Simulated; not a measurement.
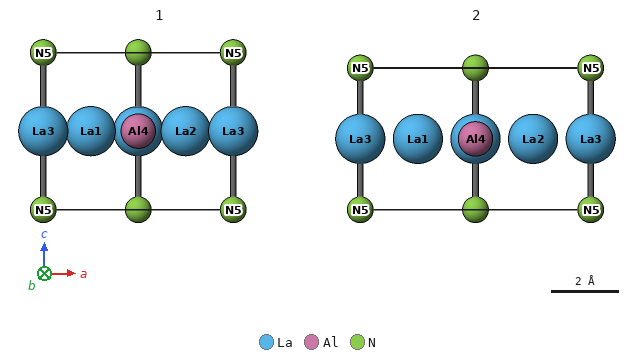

Two geometries of solid La₃AlN (a generated structure, set up in Cmmm) (coarse preliminary run), drawn at one scale. One is the start of a relaxation, the other its converged end. Style: ball-and-stick. Shown: the conventional cell (2 times the calculation's cell), along the b axis. Lengths and directions refer to the drawn axes.

These are results of DFT PBE, scalar-relativistic, plane waves, PAW, not measurements. Set-up: plane-wave cutoff 420 eV; k-point mesh 4 × 4 × 4; occupations gaussian; smearing width 0.1 eV; no spin polarisation; cell and atoms relaxed; force threshold 0.04 eV/Å; at most 70 steps.

Which geometry has the lower energy?

Answer. Structure 2 is the relaxed one. No atom moves by more than 0.005 Å relative to the cell. The volume changes by +23.6 %, with a 5.734 → 6.958 Å (+21.3 %), b 10.449 → 11.805 Å (+13.0 %), c 4.746 → 4.279 Å (−9.8 %). Among the contacts that change: La1–La2 2.867 → 3.479 Å, La3–Al4 2.867 → 3.479 Å, La1–Al4 2.980 → 3.426 Å, La1–La3 2.980 → 3.426 Å. The space group stays Cmmm (No. 65). After 5 accepted moves (7 points after the start) the energy has fallen by 626 meV per atom. All forces vanish by symmetry, so only the cell relaxes. Pressure: 9.85 GPa at the start and 0.02 GPa at the end. At 2 points the geometry stayed and the basis and grid were re-selected for the new cell (energy shift of 21.9 meV per atom at most each time).

The PBE cell relaxation behind this (5 atoms in its input) took 3.4 min of wall time on one thread of Intel Xeon at 2.5 GHz (Skylake/Cascade Lake), with a peak memory of 0.47 GiB. Launch command: `dft run input.yaml --threads 1 --pin off --max-ram 2560MiB --backend cpu --events-out ev --progress --plain --runs-dir out`. The host was shared with other jobs. The program was a development build.
